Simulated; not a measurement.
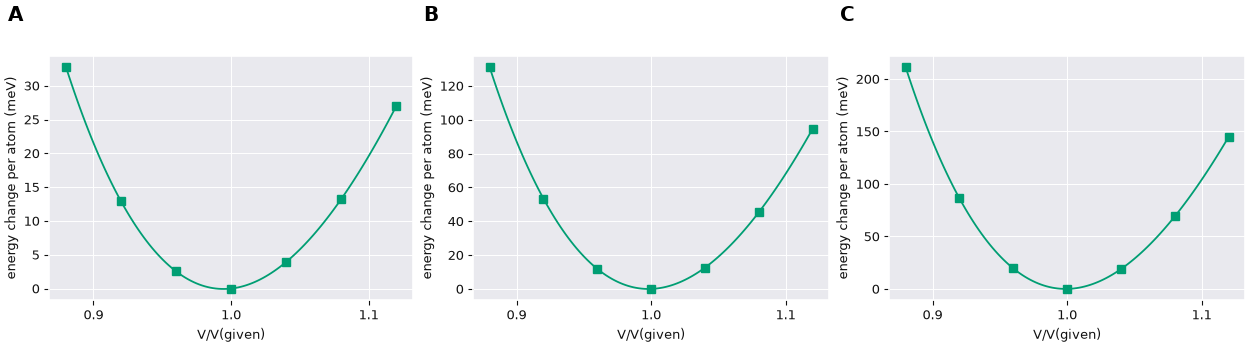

Each panel shows the energy change per atom against V/V(given) for one of these solids: Mo, P6_3/mmc (No. 194), 16.1 Å³/atom; V, Im-3m (No. 229), 13.5 Å³/atom; Yb, P6_3/mmc (No. 194), 35.7 Å³/atom.

Computed with an electronic-structure code: plane-wave DFT, scalar-relativistic PAW made under PBE with cores redone for the functional, no dispersion; the given relaxed cell is scaled uniformly, energy at zero smearing counts from the unscaled cell, pressure at the given Fermi-Dirac smearing is positive in compression. Level: PBE, no spin polarisation.

> Match the panels to the solids.

A is Yb (energy change per atom from 0.00 meV to 32.76 meV, V0 35.51 Å³/atom, B0 18.5 GPa); B is V (energy change per atom from 0 meV to 131 meV, V0 13.45 Å³/atom, B0 182 GPa); C is Mo (energy change per atom from 0 meV to 211 meV, V0 16.1 Å³/atom, B0 239 GPa).

Time and hardware: 21 timed runs behind this (PBE equation of state) took 3.4 to 55 s of wall time each (median 5.7 s), on one thread (processor not recorded). The program was a development build.
